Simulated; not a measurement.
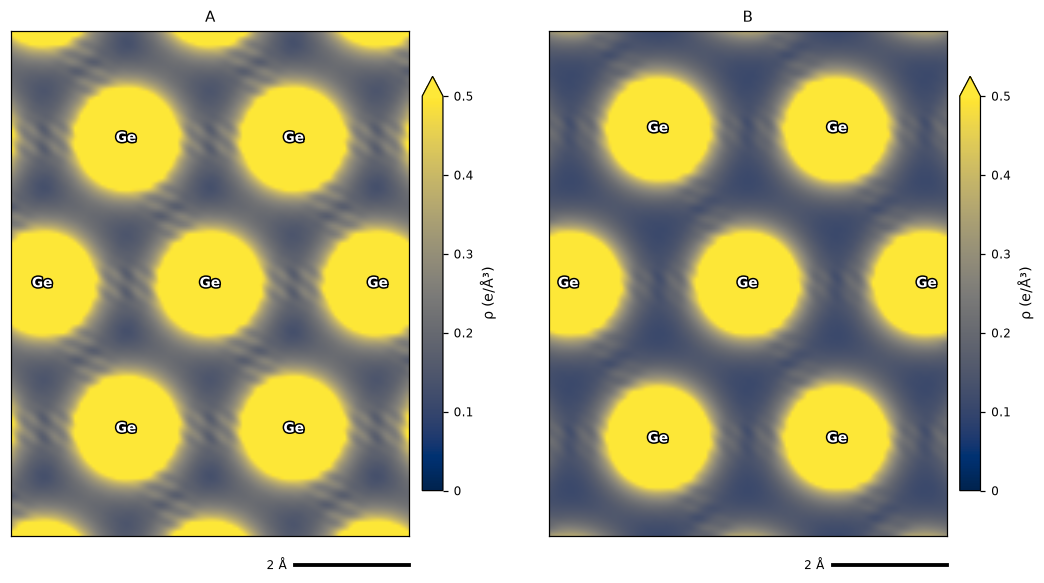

Ge. The valence charge density (pseudo) of two cells that differ in size, on the (001) plane of each (indices in the axes of the calculation cell), at one length scale and on one colour scale: B has 21.1 Å³ an atom and A 17.3.

Level of theory: DFT, r2SCAN, plane waves (500 eV) with PAW, scalar-relativistic.

Core electrons are frozen (PAW), and the valence fields are smoothed inside the atomic spheres.

The larger cell:

```
CELL_PARAMETERS angstrom
3.14195 0.00000 0.00000
-1.57097 2.72100 0.00000
0.00000 0.00000 9.87528
ATOMIC_POSITIONS crystal
Ge 0.00000 0.00000 0.00000
Ge 0.00000 0.00000 0.50000
Ge 0.33333 0.66667 0.25000
Ge 0.66667 0.33333 0.75000
```

The smaller cell: a = 2.943 Å, b = 2.943 Å, c = 9.249 Å, α = 90.00°, β = 90.00°, γ = 120.00°.

What does the compression do to the bonding and the properties?

From the larger cell to the smaller, one Ge–Ge contact goes from 3.14 to 2.94 Å, and the density at its midpoint from 0.14 to 0.22 e/Å³; the pressure goes from −6 to 7 GPa.

Time and hardware: of two timed runs behind this (r2SCAN equation of state; inputs of 4 atoms), the shorter needed 30 s of wall time and the longer 36 s, on one thread of Intel Xeon Platinum 8259CL (Skylake/Cascade Lake). The hosts were shared, and the program was a development build.
